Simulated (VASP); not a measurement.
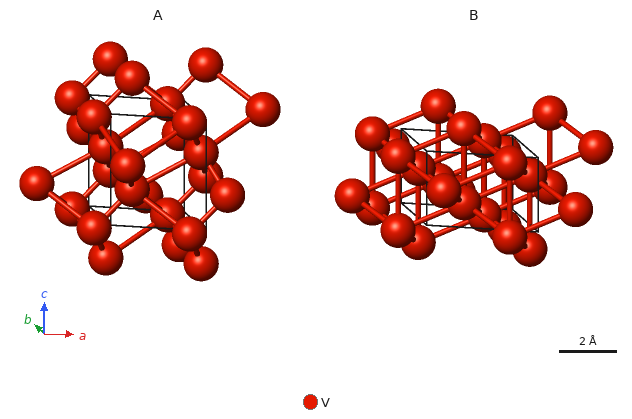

Two geometries of a crystal of V (a generated structure, set up in P3_121), drawn at one scale. One is the start of a relaxation, the other its converged end. The picture is a ball-and-stick view of the cell of the calculation, seen slightly off an axis.

Computed with Kohn-Sham DFT of a periodic cell, PBEsol, VASP PAW PBE potentials, recommended in VASP 6.6.1. Set-up: plane-wave cutoff 600 eV; k-point mesh 6 × 6 × 4; occupations gaussian; smearing width 0.1 eV; no spin polarisation.

### Which of the two is the end point?

Structure B is the relaxed one. The run lets cell and atoms move. The largest moves relative to the cell, 0.44 Å, are those of V atoms. The drawn cell changes as follows: a = b 3.509 → 4.107 Å (+17.0 %), c 3.981 → 2.653 Å (−33.4 %); the volume changes by −8.7 %. Among the contacts that change: V–V 3.981 → 2.653 Å, V–V 3.593 → 2.959 Å, V–V 1.907 → 2.528 Å, V–V 2.761 → 2.532 Å. Bond angles that change, for instance: V–V–V 103.1° → 71.6°, V–V–V 78.9° → 108.4°, V–V–V 99.0° → 71.6°. The space group (tolerance 0.01 Å) goes from P3_121 (No. 152) to R-3m (No. 166). Over 21 geometry steps the energy falls by 1670 meV per atom. Largest force component: 4.9 eV/Å at the start, 0.014 eV/Å at the end. Pressure: 19.81 GPa at the start and 0.32 GPa at the end. It ran on 1 thread of Intel(R) Xeon(R) Platinum 8488C (Sapphire Rapids), with other jobs on the host.

Limits of the set-up: the k-point mesh may be coarse for a cell with partly filled bands.

Time and hardware: the PBEsol cell relaxation behind this (3 atoms in its input) took 8.1 min of wall time on one MPI rank of Intel Xeon Platinum 8488C (Sapphire Rapids). Launch command: `mpirun -np 1 vasp_std > vasp.out`. The machine was shared with other jobs, which can slow a run.
